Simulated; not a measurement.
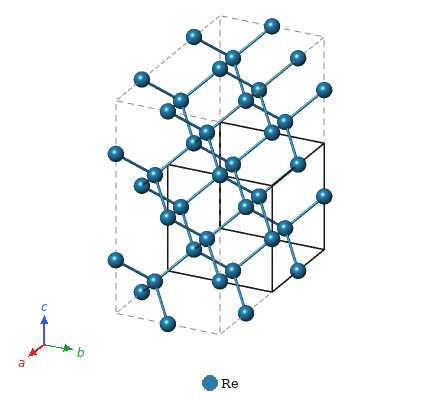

The structure, seen along [211]; the drawing may span several cells.

Given this structure, the input geometry of an electronic-structure calculation (not necessarily at equilibrium); the starting structure was generated, so it need not be a known form of this composition, written in its standard cell:

```xyz
8
Lattice="5.7247 0.0000 0.0000 0.0000 5.7247 0.0000 0.0000 0.0000 5.7247" Properties=species:S:1:pos:R:3 pbc="T T T"
Re    4.2935    4.2935    4.2935
Re    0.0000    2.8623    0.0000
Re    4.2935    1.4312    1.4312
Re    0.0000    0.0000    2.8623
Re    1.4312    4.2935    1.4312
Re    2.8623    2.8623    2.8623
Re    1.4312    1.4312    4.2935
Re    2.8623    0.0000    0.0000
```

What does the kinematic electron diffraction pattern along [211] look like at 200 kV (B = 0.8 Å²)?

Answer. The spots form a rectangular net whose two shortest vectors correspond to d = 3.31 Å and 2.02 Å, 90.0° apart. They are -1 1 1 and 0 -2 2. The pattern has symmetry 2mm. The lattice centring (F) removes all reflections that break h + k = 2n, h + l = 2n; a glide plane extinguishes reflections such as 2 -4 0, 2 0 -4; reflections such as 2 -2 -2, 2 -6 2, 2 2 -6 are allowed by the space group but vanish because the atoms sit on special positions.

Strongest reflections with d > 0.80 Å, one of each family (|F|² from tabulated Gaussian fits of the electron scattering factors, times a small damping for the curvature of the Ewald sphere):

```csv
hkl,d (Å),I (strongest = 100)
1 -1 -1,3.305,100
0 2 -2,2.024,94
1 1 -3,1.726,34
0 4 -4,1.012,18
3 -3 -3,1.102,11
4 -4 -4,0.826,9
```

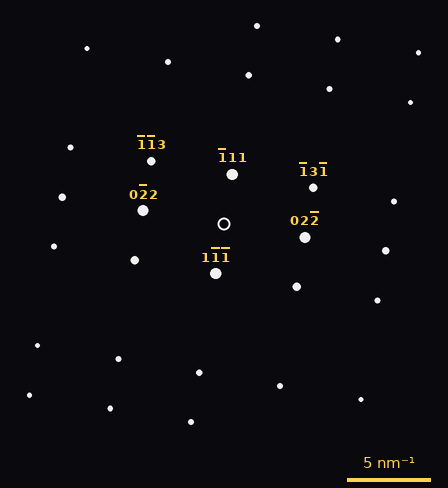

Calculated pattern, seen from the source side with [211] pointing towards the source.

The calculation behind this (2 atoms in its input) took 1.9 s on 2 threads of Intel Xeon 6975P-C (Granite Rapids). The command was `dft run input.yaml --threads 2 --pin off --max-ram 5120MiB --backend cpu --events-out ev --progress --plain --runs-dir out`. The host was shared, and the program was a development build.
